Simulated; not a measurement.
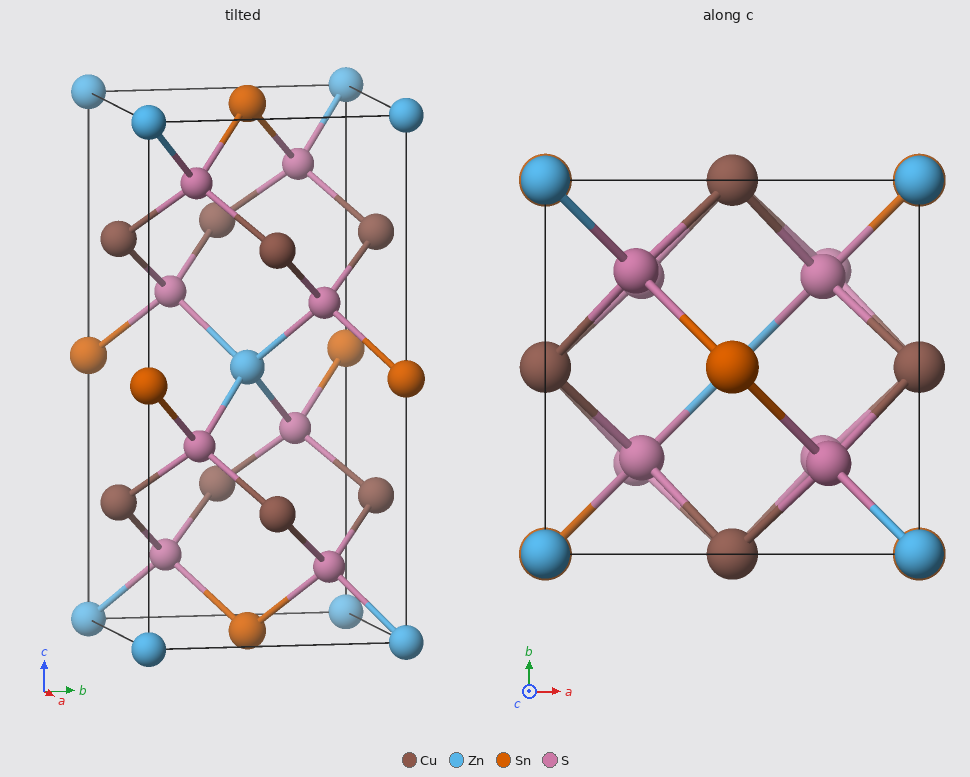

Shown here is a ball-and-stick view of the crystal, taken slightly off an axis and along the c axis. The conventional unit cell is drawn as a box.

ZnCu2SnS4, space group I-42m (No. 121), a = 5.404 Å, b = 5.404 Å, c = 10.854 Å, α = 90.00°, β = 90.00°, γ = 90.00°. Starting structure: a structure type filled with these elements by a generator (whether the compound takes this form wasn't checked). Earlier steps of the study may have refined or changed the cell and positions. The program was used for an electronic-structure calculation on it.

This one geometry was computed with an electronic-structure code (DFT, plane waves, PAW) at four levels of theory: HSE06, r2SCAN, PBE0 and PBE. It was relaxed beforehand with r2SCAN.

### Which level gives the highest pressure at this volume, and what does that say about its equilibrium volume?

Highest: PBE (2.4 GPa), which points to the largest equilibrium volume. Lowest, with the smallest volume: r2SCAN (0.0 GPa). Levels within 0.5 GPa of each other can't be told apart.

### How does the band gap change with the level of theory?

PBE: a gap of 0.06 eV, direct; r2SCAN: a gap of 0.33 eV, direct; HSE06: a gap of 1.16 eV, direct; PBE0: a gap of 1.81 eV, direct.

### Collect the results in a table.

| level | cutoff (eV) | k-mesh of the run's cell | gap (eV) | pressure (GPa) |
| --- | --- | --- | --- | --- |
| HSE06 | 420 | 4×4×4 | 1.16 | 0.9 |
| r2SCAN | 500 | 6×6×6 | 0.33 | 0.0 |
| PBE0 | 420 | 4×4×4 | 1.81 | 0.7 |
| PBE | 420 | 6×6×6 | 0.06 | 2.4 |

Gaps are taken on the k-mesh, the band path or extra points of each run.

Wall-clock times with 8 atoms in the input: PBE band structure, 8.3 s; r2SCAN single point, 11 s; HSE06 single point, 2.1 min; PBE0 single point, 2.1 min. They ran on 4 threads of Intel Xeon 6975P-C (Granite Rapids). Launch command: `dft run input.yaml --threads 4 --pin off --max-ram 7372MiB --backend cpu --events-out ev --progress --plain --runs-dir out`. This isn't a like-for-like benchmark. The hosts were shared with other jobs. The program was a development build.
